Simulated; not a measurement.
System: AlGaN₂, space group Pmc2_1 (No. 26), 8 atoms in the cell.

```yaml
crystal:
  lattice:
    - [3.14491, 0.00000, 0.00000]
    - [0.00000, 5.43802, 0.00000]
    - [0.00000, 0.00000, 5.09233]
  atoms:
    - { symbol: Al, position: [0.00000, 0.33416, 0.00195] }
    - { symbol: Ga, position: [0.50000, 0.83173, 0.00142] }
    - { symbol: Ga, position: [0.50000, 0.16827, 0.50142] }
    - { symbol: Al, position: [0.00000, 0.66584, 0.50195] }
    - { symbol: N, position: [0.00000, 0.34042, 0.63022] }
    - { symbol: N, position: [0.50000, 0.82662, 0.61642] }
    - { symbol: N, position: [0.50000, 0.17338, 0.11642] }
    - { symbol: N, position: [0.00000, 0.65958, 0.13022] }
```

Computed with an electronic-structure code: DFT, HSE06, plane waves, PAW, no spin polarisation, 6×4×4 k mesh, 420 eV cutoff.

Predict the main features of the density of states.

There is a gap; over the k points computed it is 4.37 eV (direct among those points). The upper group of valence states starts about 7.0 eV under the valence-band top, with a gap beneath it; it holds about 24 electrons a cell. Within the window shown, the tallest peak of the filled states lies 1.3 eV under the valence-band top, at about 7 states per eV and cell.

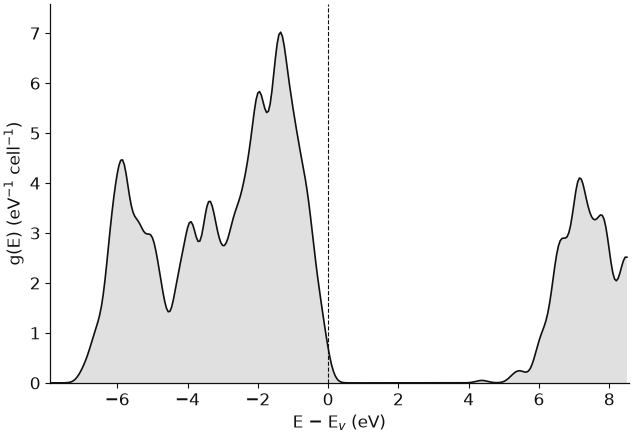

Density of states. Energies are counted from the top of the valence band. The curve is built from the levels of the k mesh with Gaussians 0.4 eV wide, which also blur the band edges.

The HSE06 single point behind this (8 atoms in its input) needed 2.3 min on 4 threads of Arm Neoverse V1. Command: `dft run input.yaml --threads 4 --pin off --max-ram 6451MiB --backend cpu --events-out ev --progress --plain --runs-dir out`. The host was shared, so the time is rough. The program was a development build.
